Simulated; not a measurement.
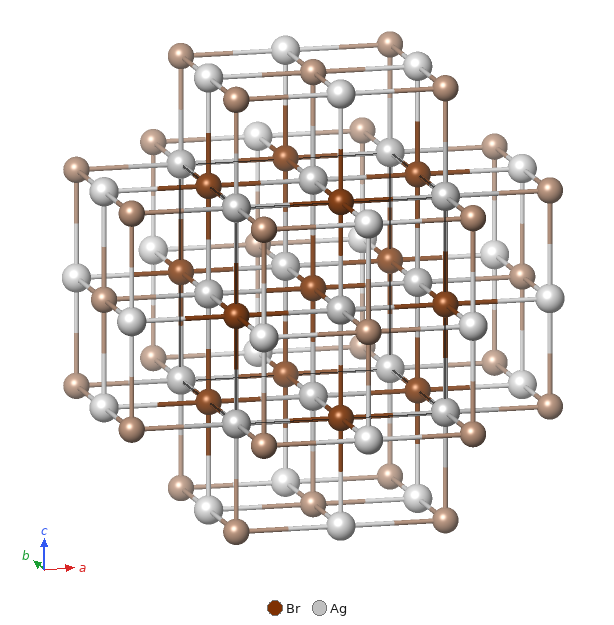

The image is a ball-and-stick drawing of a crystal, viewed slightly off an axis. The parallelepiped is the drawn cell (a repeat of the simulation cell). Bonds that leave the box are completed with the atoms at their other ends, in fainter colours.

AgBr, a = 5.785 Å, b = 5.785 Å, c = 5.910 Å, α = 90.00°, β = 90.00°, γ = 90.00°. Strictly the space group is I4/mmm (No. 139, within 0.01 Å). It is a distorted form of a face-centred cubic structure, space group Fm-3m (No. 225) within 0.25 Å: rock salt (NaCl type). Its origin is a structure type filled with these elements by a generator (whether the compound takes this form wasn't checked). The cell was then strained or its atoms displaced on purpose. It was run through an electronic-structure code as a DFT input.

This one geometry was computed with an electronic-structure code (DFT, plane waves, PAW) at three levels of theory: r2SCAN, PBE and HSE06. It was relaxed with r2SCAN and then strained.

### How does the band gap change with the level of theory?

PBE: a gap of 0.62 eV, indirect; r2SCAN: a gap of 1.23 eV, indirect; HSE06: a gap of 1.97 eV, indirect.

### Collect the results in a table.

| level | cutoff (eV) | k-mesh of the run's cell | gap (eV) | pressure (GPa) |
| --- | --- | --- | --- | --- |
| r2SCAN | 500 | 8×8×8 | 1.23 | -0.9 |
| PBE | 420 | 8×8×8 | 0.62 | 0.3 |
| HSE06 | 420 | 6×6×6 | 1.97 | 0.1 |

Gaps are taken on the k-mesh or band path of each run.

Wall times with 2 atoms in the input: PBE single point, 0.98 s; r2SCAN single point, 2.5 s; HSE06 single point, 31 s. They ran on 4 threads (processor not recorded). Each time covers all that its run computed. The program was a development build.
